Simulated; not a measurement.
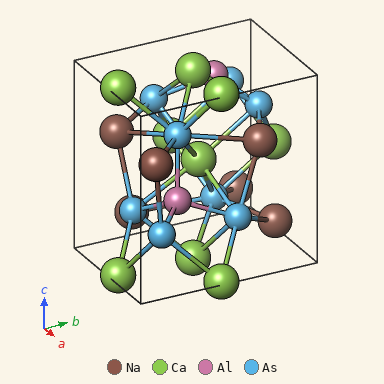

Crystal structure, ball-and-stick style, seen slightly off an axis. The frame is the conventional unit cell; atoms at its boundary are shown with their periodic copies.

The composition is Na3Ca3AlAs4.

Question: Give the coordination environment of Al.

Answer: Each Al has four As in a tetrahedral arrangement.

Question: Is the bonded network molecular, chain-like, layered or three-dimensional?

Answer: With all bonds counted the structure is a three-dimensional framework. Leaving out the bonds to Ca and Na, what remains is separate AlAs4 groups.

Provenance: a structure as deposited in the Crystallography Open Database. Earlier steps of the study may have refined or changed the cell and positions. An electronic-structure calculation with the program was run on it.

The run behind this (22 atoms in its input) took 91 s of wall time on one thread of Intel Xeon Platinum 8259CL (Skylake/Cascade Lake), with a peak memory of 1 GiB. The host was shared, and the program was a development build.
